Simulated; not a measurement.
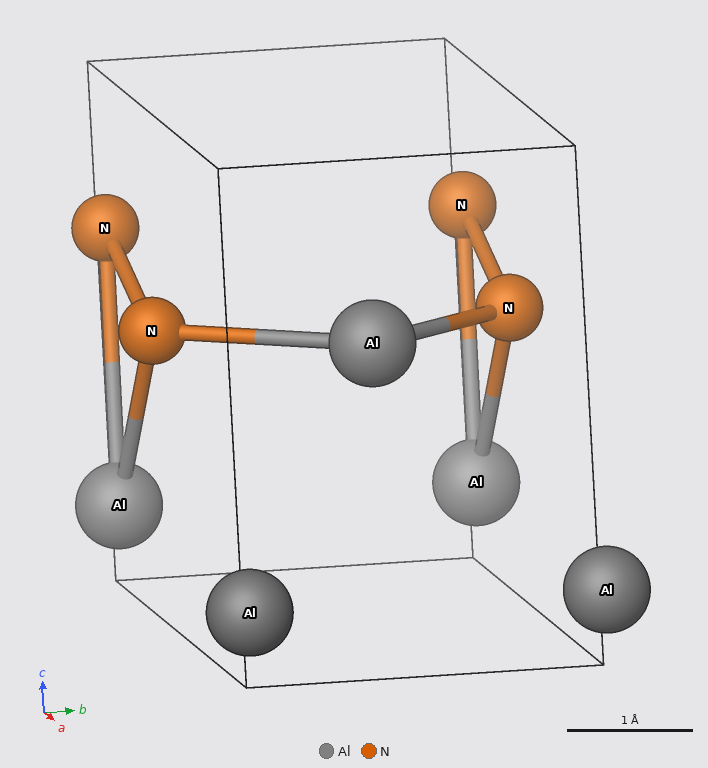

Drawn in the ball-and-stick manner and seen slightly off an axis. Atoms at the boundary of the simulation cell (the box) are drawn once for each face, edge or corner they touch.

Input used:
```yaml
crystal:
  lattice:
    - [3.8861629789, 0.0, -0.0133922529]
    - [0.0, 2.9773073954, 0.0]
    - [-0.8306358342, 0.0, 4.0933018325]
  atoms:
    - { symbol: Al, position: [0.0594295753, 0.0, 0.1573498031] }
    - { symbol: Al, position: [0.7246309001, 0.5, 0.5846658384] }
    - { symbol: "N", position: [0.0707097392, 0.0, 0.6937668033] }
    - { symbol: "N", position: [0.4013098054, 0.0, 0.5642175551] }
basis:
  ecutwfc: 420
kpoints:
  mp_grid: { grid: [12, 16, 12] }
  band_path:
    path:
      - [0.0, 0.0, 0.0]
      - [0.0, 0.5, 0.0]
      - [0.0, 0.5, 0.5]
      - [0.0, 0.0, 0.5]
      - [0.0, 0.0, 0.0]
      - [-0.5, 0.0, 0.5]
      - [-0.5, 0.5, 0.5]
      - [0.0, 0.5, 0.0]
      - [-0.5, 0.5, 0.0]
      - [-0.5, 0.0, 0.0]
      - [0.0, 0.0, 0.0]
    npoints: 14
hamiltonian:
  xc: pbe
scf:
  occupations: { method: gaussian, width: 0.1 }
  n_extra_bands: 10
output:
  forces: true
  stress: true
  eigenvalues: true
  populations: true
  dos: { projected: true, de: 0.02, nscf_kmesh: { grid: [15, 20, 15] } }
  bader: true
  write_density: true
  write_potential: true
  elf: true
  volumetric_format: npy
```
Run as:
```sh
dft run input.yaml --threads 1 --pin off --max-ram 2560MiB --backend cpu --events-out ev --progress --plain --runs-dir out
```

Results below were computed with an electronic-structure code, DFT PBE, scalar-relativistic, plane waves, PAW; the settings were a kinetic-energy cutoff of 420 eV, a 12×16×12 grid in reciprocal space, Gaussian smearing of 0.1 eV, no spin polarisation.

### Give the Bader charge of each element.

Al +1.14 to +2.21 e; N -1.72 to -1.62 e.

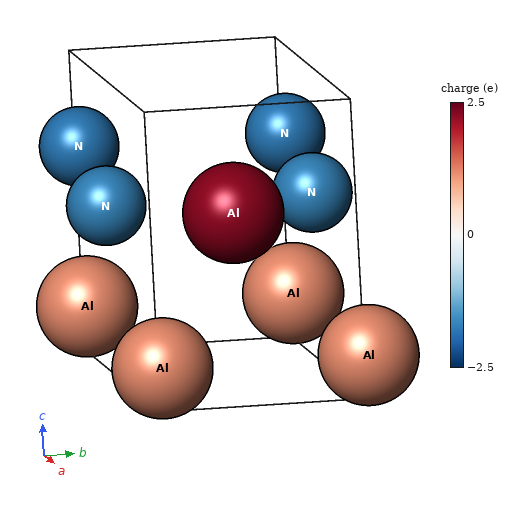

The atoms coloured by those charges.

Its origin is a structure type filled with these elements by a generator (whether the compound takes this form wasn't checked). Earlier steps of the study may have refined or changed the cell and positions. It was the input of a calculation with the program.

Cost: the PBE single point behind this (4 atoms in its input) needed 3.5 min on one thread of Arm Neoverse V1, with a peak memory of 0.88 GiB. The host was shared, and the program was a development build.
